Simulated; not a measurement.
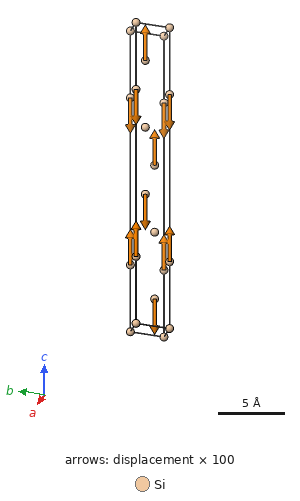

A relaxation of a crystal of Si (built on the samarium (9R)_166 type) (coarse preliminary run). The starting structure is drawn; orange arrows show the displacements (the part carried along by the change of the cell is left out), 100 times their true length.

A ball-and-stick model of the conventional cell (3 times the calculation's cell), seen from a free direction. Lengths and directions refer to the drawn axes.

Case: samarium (9R) type (R-3m, No. 166).

These are results of an electronic-structure code, DFT PBE, scalar-relativistic, plane waves, PAW, not measurements.

Input file:
```yaml
crystal:
  lattice:
    - [1.6132183877, 0.9313920704, 7.7965832421]
    - [-1.6132183877, 0.9313920704, 7.7965832421]
    - [0.0, -1.8627841408, 7.7965832421]
  atoms:
    - { symbol: Si, position: [0.0, 0.0, 0.0] }
    - { symbol: Si, position: [0.22222, 0.22222, 0.22222] }
    - { symbol: Si, position: [0.77778, 0.77778, 0.77778] }
basis:
  ecutwfc: 420
kpoints:
  mp_grid: { grid: [6, 6, 6] }
hamiltonian:
  xc: pbe
scf:
  occupations: { method: gaussian, width: 0.1 }
  lower_state_search: "off"
output:
  forces: true
  stress: true
  eigenvalues: true
relax:
  adjacent_minimum: "off"
  f_tol: 0.04
  max_steps: 70
  cell: { stress_tol: 0.4 }
```

> Describe the change and its energy.

The largest moves relative to the cell, 0.028 Å, are those of Si2 and Si3. Si3 goes along −c. The drawn cell changes as follows: a = b 3.226 → 2.837 Å (−12.1 %), c 23.390 → 18.929 Å (−19.1 %); the volume changes by −37.4 %. Some distances before and after: Si1–Si2 3.198 → 2.644 Å, Si2–Si3 3.197 → 2.710 Å, Si1–Si1 3.226 → 2.837 Å. New near contacts form: Si1–Si2 (3.20 → 2.64 Å), Si1–Si3 (3.20 → 2.64 Å). The space group stays R-3m (No. 166). The energy falls by 1.967 eV per cell of the calculation in 6 accepted moves (7 points after the start). Largest force component: 0.04 eV/Å at the start, 0.00028 eV/Å at the end. The pressure goes from −14.64 to −0.02 GPa. The SCF was repeated once at an unchanged geometry on a basis and grid sized afresh for the cell, which shifted the energy by 0.6 meV per cell of the calculation at most.

The PBE cell relaxation behind this (3 atoms in its input) took 14 s on one thread (processor not recorded). The program was a development build.
